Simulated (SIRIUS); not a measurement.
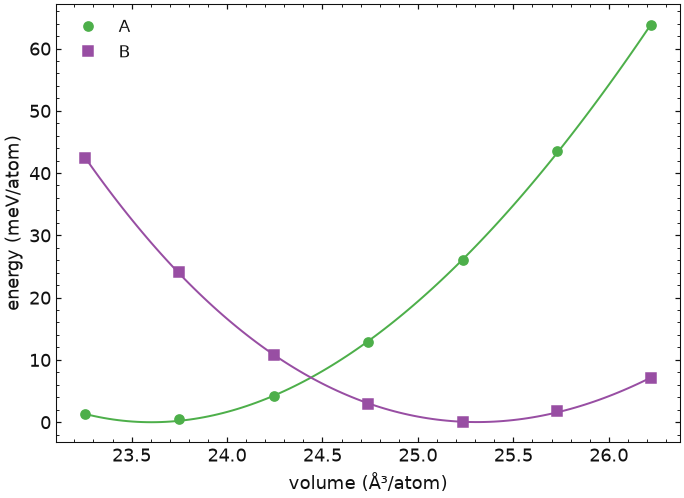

The figure compares two calculations of the energy against volume, each curve from its own zero. The first is for Hf, space group Pm-3m (No. 221).

The cell holds 1 atom.

Method: all-electron LAPW DFT, no spin polarisation; energies at scaled volumes of the given cell, shape and fractions fixed, counted from the fit's minimum, third-order Birch-Murnaghan fit (SIRIUS 7.12.0). Level: revPBE.

- k mesh: 9×9×9
- occupations: Fermi–Dirac
- smearing width: 0.05 eV
- potentials: all electron FP LAPW
- program settings: basis apw+lo standard, gk cutoff 3.47 1/bohr, pw cutoff 20 1/bohr

In the second, the level changes from revPBE to WC.

Which of A and B is the second calculation, and what did the change do?

A. The equilibrium volume falls from 25.31 to 23.60 Å³/atom (−6.8 %) and the bulk modulus rises from 73.2 to 81.4 GPa (+11 %).

V0 and the bulk modulus come from third-order Birch–Murnaghan fits.

Wall time of the runs: revPBE equation of state, 4.4 min; WC equation of state, 4.5 min. They ran on one thread of Arm Neoverse V2. This isn't a like-for-like benchmark. The hosts were shared with other jobs.
